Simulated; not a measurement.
# Single-point calculation, with input and output: YbAs

YbAs (Fm-3m, 2 atoms in the cell), computed with DFT r2SCAN, scalar-relativistic, plane waves, PAW, no spin polarisation.

It belongs to a series of runs on one base structure; here: constrained RPA, f model. Figures and captions count atoms from 1; the log counts them from 0 in places.

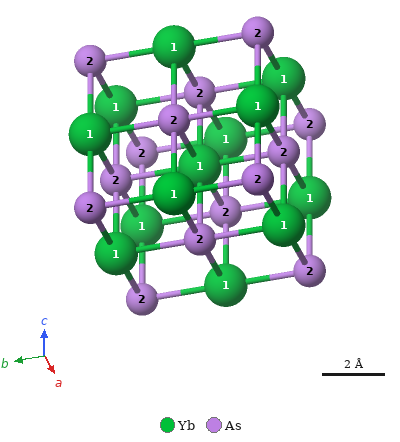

**Figure 1.** The structure as given in the input (ball-and-stick view of the cell 4 times as large as that of the calculation, set on its symmetry axes, seen at an oblique angle; atoms are numbered from 1 in the order of the input). Near neighbours in the crystal (not all of them lie inside the picture): Yb has 6 As at 2.85 Å; As has 6 Yb at 2.85 Å.

## Input
```yaml
crystal:
  lattice:
    - [0.0, 2.8490013943, 2.8490013943]
    - [2.8490013943, 0.0, 2.8490013943]
    - [2.8490013943, 2.8490013943, 0.0]
  atoms:
    - { symbol: Yb, position: [0.5, 0.5, 0.5] }
    - { symbol: As, position: [0.0, 0.0, 0.0] }
basis:
  ecutwfc: 500
  ecutrho_ratio: 4
kpoints:
  mp_grid: { grid: [4, 4, 4] }
hamiltonian:
  xc: r2scan
scf:
  occupations: { method: gaussian, width: 0.05 }
  n_extra_bands: 19
output:
  eigenvalues: true
  crpa:
    accuracy: low
    n_empty_bands: 154
    ecut_chi: 150.0
    kmesh: [4, 4, 4]
    target_bands: [v7, v1]
    projections: [{ species: Yb, l: f }]
```

Run on 4 threads of Arm Neoverse N1, 24 GiB of memory available, shared host.

Launched with:
```bash
dft run input.yaml --threads 4 --pin off --max-ram 6144MiB --backend cpu --events-out ev --progress --plain --runs-dir out
```

## The program's output
```
Yb: projections on atomic orbitals take those of the free atom [Kr 4d10] 4f14 5s2 5p6 5d0 6s2, of charge +0.00 (hamiltonian.pseudopotentials.projection_atoms); the dataset's partial waves leave at most 1.5e-4 of an orbital's norm unspanned inside its sphere
scf.n_extra_bands = 19 over 20 filled bands (N_el = 39.0): the run solves 39 bands
Engine: dft, aarch64-unknown-linux-gnu
Pseudopotentials: kind: paw
Pseudopotential: Yb, paw, valence charge 24, recommended cutoff 500 eV (meta_gga), Yb.paw
Pseudopotential: As, paw, valence charge 15, recommended cutoff 500 eV (meta_gga), As.paw
Functional definition: r2SCAN
  parameter k0 = 0.174
  parameter k1 = 0.065
  parameter a1 = 4.9479
  exchange = r2scan_x(k0 = k0, k1 = k1, a1 = a1)
  correlation = r2scan_c
Crystal: 2 atoms, lattice volume = 46.250 Å³
Basis set: ecut = 500 eV, 1211 PW (Γ), exchange–correlation on 120×120×120 points (64 copies of the dense FFT grid, shifted against one another)
Bands: 39, of which v1, the nominal top of the filled ones, is band 20 counted from 1 (19 counted from 0)
Symmetry: 48 space group operations
Space group: Fm-3m (ITA 225), of the structure as read, at distance tolerance 3.6e-5 Å
k-points: 8 of 64
Non-local potential: Yb, projectors of the file, l = 0: 3, l = 1: 2, l = 2: 2, l = 3: 3
Non-local potential: As, projectors of the file, l = 0: 2, l = 1: 2, l = 2: 3, l = 3: 1
PAW form: soft (Blöchl's): semilocal exchange-correlation on the pseudo side does not see the compensation charge
PAW frozen core: Yb, regenerated for the run's functional (the file was generated under x = pbe(κ = 0.804, μ = 0.2195149727645171), c = pbe(β = 0.06672455060314922))
PAW frozen core: As, regenerated for the run's functional (the file was generated under x = pbe(κ = 0.804, μ = 0.2195149727645171), c = pbe(β = 0.06672455060314922))
PAW one-centre angular grid: Yb, 2702 points (default); XC on 160 Gauss nodes
PAW one-centre angular grid: As, 590 points (default); XC on 160 Gauss nodes
Initial density: superposition of atomic densities (neutral atoms: chi_scale 0, normalization atom), corrected by the library's trained network
Initial wavefunctions: pseudopotential atomic-orbital guess
Functional: x = r2scan, c = r2scan; τ floored in thin density (d = 2e-4 eV/Å³)
SCF iter   1: F=—  HF=-18673.243062 eV  |F-HF|=—  |Δ(HF+E_count)|=         —  Δρ=3.58e-2  dr2=5.21e-1  dr2_τ=2.57e-2  ethr=1.77e-3  ⟨swp⟩=6.0  Hψ=1555  notcnv=0  defer=56
preconditioner: auto → none  [insulator: Δε(μ)=0.259 eV  Ē_g=21.440 eV  σ=0.050 eV  W_gap=0.69  n_scr=14 (ndim 8)  ℏωp=28.4 eV  f_vac=0.000  D(μ)=5.01/eV (n_scr^D=64)  ε∞_Penn≈2.8]
SCF iter   2: F=—  HF=-18675.186134 eV  |F-HF|=—  |Δ(HF+E_count)|=    1.94e0  Δρ=1.94e-1  dr2=1.59e1  dr2_τ=2.78e-2  ethr=1.34e-3  ⟨swp⟩=3.6  Hψ=697  notcnv=0  defer=100  recentre
SCF iter   3: F=—  HF=-18673.217710 eV  |F-HF|=—  |Δ(HF+E_count)|=    1.97e0  Δρ=5.34e-3  dr2=1.38e-2  dr2_τ=4.38e-4  ethr=1.34e-3  ⟨swp⟩=3.2  Hψ=641  notcnv=0  defer=97
SCF iter   4: F=—  HF=-18673.214710 eV  |F-HF|=—  |Δ(HF+E_count)|=   3.00e-3  Δρ=4.92e-3  dr2=1.80e-2  dr2_τ=3.94e-4  ethr=3.55e-5  ⟨swp⟩=3.5  Hψ=604  notcnv=0  defer=102
SCF iter   5: F=—  HF=-18673.212093 eV  |F-HF|=—  |Δ(HF+E_count)|=   2.62e-3  Δρ=2.25e-3  dr2=2.22e-3  dr2_τ=1.34e-5  ethr=3.55e-5  ⟨swp⟩=1.9  Hψ=385  notcnv=0  defer=102
SCF iter   6: F=—  HF=-18673.212003 eV  |F-HF|=—  |Δ(HF+E_count)|=   9.00e-5  Δρ=3.34e-4  dr2=8.15e-5  dr2_τ=1.50e-6  ethr=5.69e-6  ⟨swp⟩=1.1  Hψ=211  notcnv=0  defer=102
SCF iter   7: F=—  HF=-18673.211989 eV  |F-HF|=—  |Δ(HF+E_count)|=   1.37e-5  Δρ=1.61e-4  dr2=7.02e-6  dr2_τ=2.56e-7  ethr=2.09e-7  ⟨swp⟩=2.0  Hψ=335  notcnv=0  defer=102
SCF iter   8: F=—  HF=-18673.211989 eV  |F-HF|=—  |Δ(HF+E_count)|=   6.61e-7  Δρ=3.08e-5  dr2=5.48e-7  dr2_τ=1.20e-8  ethr=1.80e-8  ⟨swp⟩=2.4  Hψ=357  notcnv=0  defer=102
SCF iter   9: F=—  HF=-18673.211989 eV  |F-HF|=—  |Δ(HF+E_count)|=   1.28e-8  Δρ=3.69e-5  dr2=1.08e-6  dr2_τ=9.20e-9  ethr=2.56e-10  ⟨swp⟩=9.8  Hψ=1826  notcnv=0
SCF iter  10: F=-18673.211988 eV  HF=-18673.211988 eV  |F-HF|=3.12e-8  |Δ(HF+E_count)|=   2.45e-7  Δρ=1.04e-5  dr2=3.53e-8  dr2_τ=1.00e-9  ethr=2.56e-10  ⟨swp⟩=3.9  Hψ=1180  notcnv=0
SCF 1 converged in 10 iterations: F = -18673.211988 eV  dr2 = 3.53e-8
  greatest PAW one-centre occupation: 0.999 electrons in one spin orbital (limit 2), on the As atom at site 1 (counted from 0), in its partial waves of l = 2
```

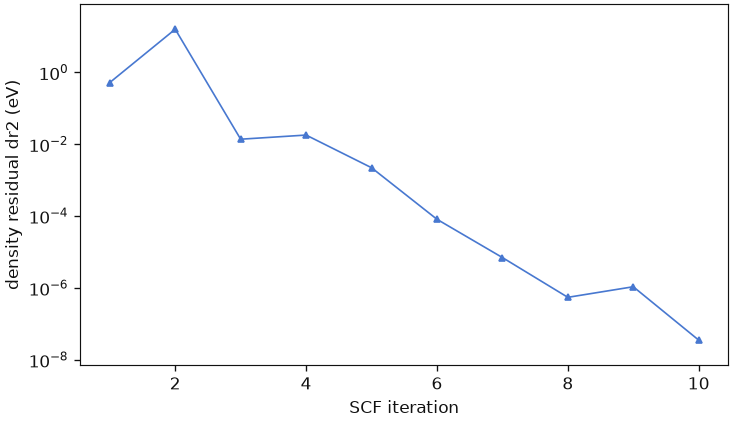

**Figure 2.** Convergence of the self-consistent field: density residual dr2 against the SCF iteration. The residual comes down, with one marked jump up, by a factor of about 30, at step 2.

```
NSCF: frozen V_eff on 8 k-points
NSCF: frozen V_eff on 64 k-points
cRPA screening: q 1/64
cRPA screening: q 2/64
cRPA screening: q 10/64 (q-point 3)
cRPA screening: q 14/64 (q-point 6)
cRPA screening: q 20/64 (q-point 7)
cRPA screening: q 44/64 (q-point 8)
cRPA screening: q 56/64 (q-point 11)
cRPA screening: q 59/64 (q-point 28)
SCF converged after 10 iterations
Free energy (F): -18673.211988 eV
Harris-Foulkes:  -18673.211988 eV  (|F-HF|=3.12e-8)
Internal energy: -18673.205728 eV  (E = F + TS)
E sigma→0 (E₀):  -18673.208858 eV
Entropy (-TS):   -0.006260 eV (-3.130 meV/atom)
Fermi energy:    12.319650 eV
--- Per-component energies (eV) ---
  E_band       = -154.254335
  E_kinetic    = 469.216716
  E_local      = -7314.580701  (includes V_loc(G=0)·N_el)
  E_nonlocal   = -145.031993
  E_hartree    = 3390.123383
  E_xc         = -240.791404
  E_vxc        = -321.313308  (∫ρ·V_xc dr)
  E_paw        = -9199.700238  (= ΣΔE_a)
  E_vpaw       = 358.520960  (= ΣTr[D̂ρ^β])
  E_aug_tail   = -0.000005  (compensation charges beyond the density's cutoff)
  E_vtau       = 18.668524  (kinetic-family band-sum trace: ∫τ·v_τ [+ j·A + Jᵃ·Aᵃ] dr)
  E_ewald      = -5631.833285
  E_core_change = -0.608201  (= ΣΔE_core)
  E_smearing   = -0.006260  (= −TS)
  E_closure    = -0.000000  (closes the sum)
  Σ components = -18673.211988   (vs F -18673.211988, Δ=0.00e0)
--- Band table (eV; the first three rows and the last of 8) ---
  k-point 0: bands = ["-40.3454", "-22.4606", "-22.4606", "-22.4451", "-22.4451", "-22.4451", "-11.8912", "-11.8912", "-11.8912", "0.9675", "11.5487", "11.5487", "11.5487", "11.9516", "11.9516", "11.9516", "11.9626", "13.7879", "13.7879", "13.7879", "15.4267", "15.4267", "15.4267", "16.4148", "16.4148", "17.3445", "21.8930", "28.8544", "28.8544", "28.8544", "29.3529", "29.3529", "29.3529", "33.4959", "33.4959", "35.4076", "39.6973", "39.6973", "39.6973"]
  k-point 1: bands = ["-40.3426", "-22.4613", "-22.4613", "-22.4449", "-22.4445", "-22.4445", "-11.9921", "-11.8960", "-11.8960", "1.6941", "10.0200", "11.3659", "11.3659", "11.9163", "11.9163", "11.9530", "11.9631", "12.0887", "12.3369", "12.3369", "16.0454", "16.5873", "16.5873", "19.2359", "19.2359", "20.2857", "23.3376", "25.1061", "25.1061", "25.4328", "29.3455", "29.3455", "31.7810", "35.0420", "35.0420", "35.8919", "35.8919", "35.9286", "40.5579"]
  k-point 2: bands = ["-40.3398", "-22.4620", "-22.4620", "-22.4447", "-22.4440", "-22.4440", "-12.0894", "-11.9008", "-11.9008", "2.6648", "8.0600", "10.9279", "10.9279", "11.8856", "11.8856", "11.9016", "11.9343", "11.9343", "11.9544", "12.0235", "17.4428", "18.5315", "18.5315", "18.5382", "21.1141", "21.1141", "23.1620", "23.1620", "25.8048", "27.0697", "27.0697", "29.1082", "29.9081", "34.2330", "34.2330", "34.9672", "36.5379", "37.3152", "37.3152"]
  k-point 7: bands = ["-40.3381", "-22.4610", "-22.4596", "-22.4444", "-22.4444", "-22.4430", "-12.0004", "-12.0004", "-11.9576", "2.4721", "10.2273", "10.2716", "10.2716", "11.9071", "11.9071", "11.9229", "11.9229", "11.9452", "12.0313", "12.0400", "16.9195", "16.9195", "17.5720", "19.6031", "19.6636", "23.1953", "23.9822", "24.3342", "24.3342", "27.8180", "28.4271", "28.4271", "32.9147", "33.5132", "35.2066", "35.2066", "36.4385", "36.4385", "36.6636"]
--- cRPA (band scheme, projected local orbitals): target bands 14..20 (1-based), 7 Wannier function(s), 4×4×4 mesh, 174 bands' worth read of 179 solved, ecut_chi 150.0 eV, v(q+G=0) probe_charge, pair densities all_electron ---
  χ-basis size per q: N_G = 180..202
  window electrons = 13.0000, filled by tetrahedron_uncorrected; constrained ε̄⁻¹(q = 0, 0) head = 0.061793; min gauge Gram eig = 0.1412
  Kanamori averages over each shell's own Wannier functions (sites counted from 0, functions from 1):
    Site 0, 4F, 7 of 7 f orbitals (Wannier functions 1, 2, 3, 4, 5, 6, 7; wannier90's mr 1, 2, 3, 4, 5, 6, 7):
      screened: U = 5.8746 eV, U' = 4.4447 eV, J = 0.6838 eV
      screened f-shell averages: U_bar = F0 = 4.6489 eV, J_bar = 0.8881 eV
      screened, to within: U = 1.7e-1 eV, U' = 1.7e-1 eV, J = 1.2e-2 eV
      screened f-shell averages, to within: U_bar = 1.5e-1 eV, J_bar = 1.6e-2 eV
      bare: V = 31.2206 eV, V' = 29.4040 eV, J = 0.8445 eV
      bare f-shell averages: V_bar = F0 = 29.6635 eV, J_bar = 1.1040 eV
  Hermiticity witness max|P − P†| over intra, direct and exchange elements: 2.84e-14 eV (screened), 1.07e-14 eV (bare)
  Reality witness max|Im| over intra, direct and exchange elements: 1.99e-15 eV (screened), 2.38e-18 eV (bare)
```

## File populations.tsv
```
format = "dft-crpa/5"
scheme = "band"
gauge = "projected_orbitals"
pair_densities = "all_electron"
projection_atoms = { Yb = "[Kr 4d10] 4f14 5s2 5p6 5d0 6s2" }
channels = "unpolarised"
target_bands = [14, 20] # 1-based inclusive; [v7, v1]
n_wann = 7
kmesh = [4, 4, 4]
coulomb_singularity = "probe_charge" # how the value at q + G = 0 is made
n_bands = 174 # of the sum over states
n_bands_solved = 179 # n_bands and the guard bands above it
multiplets_cut = [] # where n_bands ends inside a multiplet, whose members the sum reads at an even weight
ecut_chi_ev = 150.0 # of the sum over states
n_g_chi_min = 180 # of the sum over states
n_g_chi_max = 202 # of the sum over states
occupation_method = "tetrahedron_uncorrected" # the fill of the pass's bands
window_electrons = 13.000000000000002
eps_inv_head = 0.061793432783431 # over all bands where the run has bounds, under no bound itself
head_ev = 0.17899370123368144 # what the value at q + G = 0 adds to the screened u_ev, u_prime_ev and u_bar_ev
gauge_min_gram_eig = 0.1411898140410416
accuracy = "low"
bounded_pairs = "on_site"
relative_bound_asked = 0.05 # of a bounded pair's interaction with itself less a negative term about q + G = 0
relative_bound = 0.03818209726758773 # the widest that a transfer ended at; inf where a lower bound tells none
atom_cut_share = 0.018552389718598586 # the most of relative_bound that the cut of the atoms' weakest response takes off q + G = 0
n_iterations_per_q = [2, 2, 1, 2, 2, 2, 1, 1, 1, 1, 2, 1, 2, 1, 1, 2, 2, 2, 1, 1, 2, 2, 1, 1, 1, 1, 1, 1, 1, 1, 1, 1, 1, 1, 2, 1, 1, 1, 1, 1, 2, 1, 1, 1, 1, 1, 1, 1, 2, 1, 1, 2, 1, 1, 1, 1, 1, 1, 1, 1, 2, 1, 1, 2] # Sternheimer iterations of each transfer, or of the one that it is turned from
solved_q = [0, 1, 2, 5, 6, 7, 10, 27] # counted from 0 in that order: the transfers that were solved themselves
n_responses = 337 # of points of the mesh and spins, over the transfers in solved_q
omitted_band_gap_ev = 116.58311146167065 # the levels above the bands read over the highest of their spin channel that holds electrons, at the least
largest_band_residual_ev = 9.366783801228612e-6
dielectric_floor = 0.9369142719737094 # under the dielectric matrices' eigenvalues off q + G = 0

[[shells]]
site = 0 # counted from 0, as a deck's `site` is
l = "f"
label = "4F" # of the pseudo-atomic shell
wannier_functions = [1, 2, 3, 4, 5, 6, 7] # counted from 1, as the tensor files' indices are
mr = [1, 2, 3, 4, 5, 6, 7] # each function's real harmonic by wannier90's number, 1 to 2l+1, in the order of wannier_functions

[shells.screened]
u_ev = 5.874606990319362
u_prime_ev = 4.444653126325544
j_ev = 0.6837968275561386
u_bar_ev = 4.648932249753233
j_bar_ev = 0.8880759509838267

[shells.screened_half_width]
u_ev = 0.16400590060700043
u_prime_ev = 0.16377992611692585
j_ev = 0.011935229529940618
u_bar_ev = 0.14102661129406685
j_bar_ev = 0.015765111082096214

[shells.bare]
v_ev = 31.220560417840918
v_prime_ev = 29.404018335724107
j_ev = 0.8444509322086402
v_bar_ev = 29.66352434745508
j_bar_ev = 1.1039569439396133
```

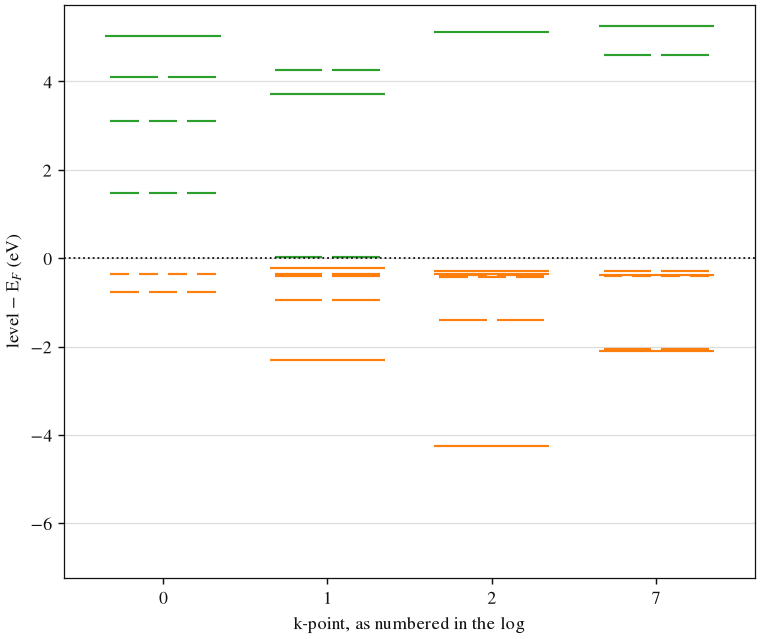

**Figure 3.** Kohn–Sham levels near the Fermi level (dotted) at the few k-points that the log prints; levels within 0.02 eV of each other stand side by side. The system is metallic on the full mesh.

## Results in brief

| quantity | value |
| --- | --- |
| outcome | converged |
| space group (tolerance 0.01 Å) | Fm-3m (225) |
| electrons treated | 39 |
| free energy | −18673.2120 eV |
| Fermi energy | 12.320 eV |
| gap on the k-point mesh | none (metallic) |
| wall time | 2.7 min (CPU time 10 min) |
| peak memory | 0.93 GiB |
